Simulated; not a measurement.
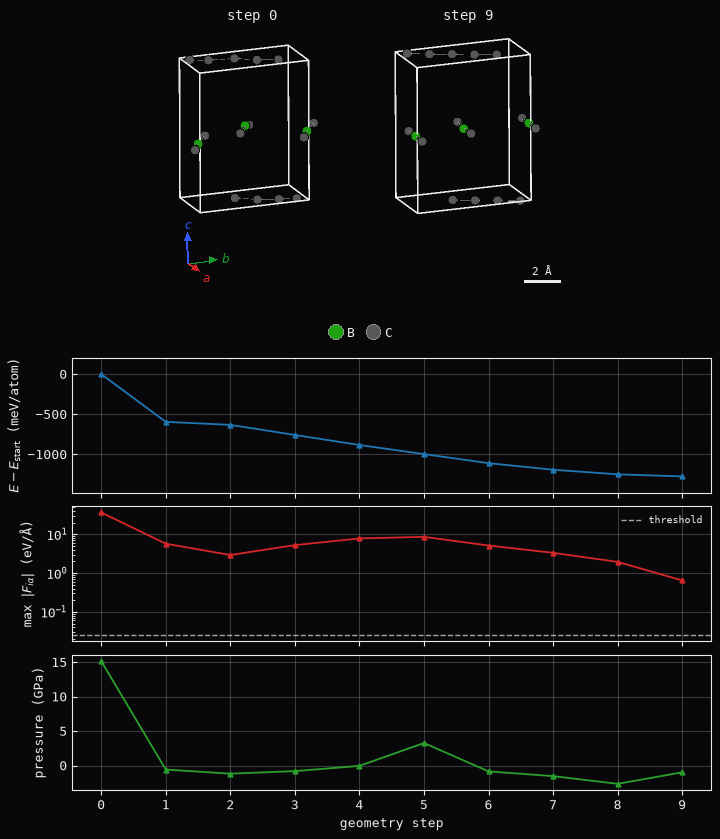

First and last geometry of a relaxation of a crystal of BC$_{5}$ (a generated structure, set up in P1) (coarse preliminary run), with the history of the run. A ball-and-stick model of the cell of the calculation, seen slightly off an axis.

Computed with an electronic-structure code, DFT PBE, scalar-relativistic, plane waves, PAW.

The input:
```yaml
crystal:
  lattice:
    - [1.8649135929, -3.3666727264, -0.0259789782]
    - [5.4895115596, 3.3082784571, 0.1223864114]
    - [0.1047584413, 0.1207936083, 7.9474734227]
  atoms:
    - { symbol: B, position: [0.4761351156, 0.5115575448, 0.5205838753] }
    - { symbol: B, position: [-0.0307038106, -0.0116608522, 0.4902183929] }
    - { symbol: C, position: [0.2315841391, 0.2228136426, 0.9886109159] }
    - { symbol: C, position: [0.7899512001, 0.7617625484, 0.004924382] }
    - { symbol: C, position: [0.082732033, 0.0796747752, 0.9878102141] }
    - { symbol: C, position: [0.6233016101, 0.5960575297, 0.9990464021] }
    - { symbol: C, position: [0.4302185171, 0.4251971565, 1.0045856572] }
    - { symbol: C, position: [0.9026723926, 0.9052935722, 1.0097609794] }
    - { symbol: C, position: [0.6624029476, 0.1088215121, 0.5048914234] }
    - { symbol: C, position: [0.1956412949, 0.6005040781, 0.4863693678] }
    - { symbol: C, position: [0.8156235735, 0.4049821507, 0.5108680807] }
    - { symbol: C, position: [0.320440987, 0.8949963419, 0.4923303092] }
basis:
  ecutwfc: 420
kpoints:
  mp_grid: { grid: [6, 4, 4] }
hamiltonian:
  xc: pbe
scf:
  occupations: { method: gaussian, width: 0.2 }
  lower_state_search: "off"
output:
  forces: true
  stress: true
  eigenvalues: true
relax:
  adjacent_minimum: "off"
  f_tol: 0.025
  max_steps: 60
  cell: { stress_tol: 0.25 }
```

Launched with:
```bash
dft run input.yaml --threads 1 --pin off --max-ram 2560MiB --backend cpu --events-out ev --progress --plain --runs-dir out
```

> Did the run converge, and what did it change?

The run was cut off at its time limit before the relaxation converged, so the last structure is only a point on the way. C9 moves most relative to the cell: 0.77 Å roughly along [−1 −2 0]. Largest moves by element: C 0.77 Å, B 0.40 Å. Cell: a 3.849 → 4.086 Å (+6.2 %), b 6.410 → 6.671 Å (+4.1 %), c 7.949 → 8.307 Å (+4.5 %), α 87.8° → 88.0°, β 90.8° → 90.4°, γ 92.1° → 91.8°. Volume +15.5 %. Among the contacts that change: C9–C11 1.969 → 3.477 Å, C10–C12 1.933 → 3.235 Å, C10–C11 1.898 → 1.274 Å, C9–C12 1.870 → 1.266 Å. New near contacts form, among them: C10–C11 (1.90 → 1.27 Å), C9–C12 (1.87 → 1.27 Å). Among the angles between lasting bonds that change: C10–B1–C11 164.6° → 175.0°, C9–B2–C12 169.4° → 179.2°, C4–C8–C5 167.9° → 177.0°. The space group stays P1 (No. 1). After 9 geometry steps the energy has fallen by 1275 meV per atom. The largest force component goes from 37 to 0.65 eV/Å. Pressure: 15.15 GPa at the start and −0.99 GPa at the end. The run took 7 min on 1 thread of Arm Neoverse V2, with other jobs on the host, peak memory 0.55 GiB.

Limits of the set-up: without a dispersion correction the spacing of layers or molecules that only dispersion holds together is unreliable.
